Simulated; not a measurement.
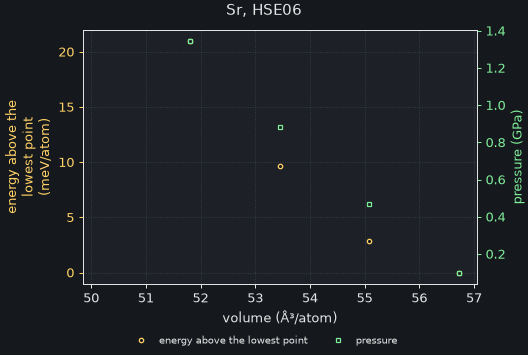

The picture above shows the energy above the lowest point and pressure against volume for Sr, space group Fm-3m (No. 225) (one of a set of cubic test structures, which need not be the stable phase).

Computed with a development build: equation of state of a cubic crystal from periodic Kohn-Sham density functional theory without spin; pressure corrected for the finite basis. Level: HSE06.

structure type fcc; atoms in cell 1; space group number 225; lattice centring face-centred primitive; k mesh 6×6×6; occupation method Fermi–Dirac; occupation width 0.1 eV; wave cutoff 350 eV; datasets hand-made PAW; density tolerance 1e-10 eV; bands 9; density cutoff ratio 4; search for lower states default; exchange singularity regularized.

The point at volume 50.18 Å³/atom is left out of the plot. What does the calculation give there?

| volume (Å³/atom) | energy above the lowest point (meV/atom) | pressure (GPa) |
| --- | --- | --- |
| 50.18 | 37.3 | 1.874 |

Keep in mind: modest k-mesh, values are not fully converged in k; the volumes run don't bracket the minimum of the energy, so any equilibrium value is extrapolated.
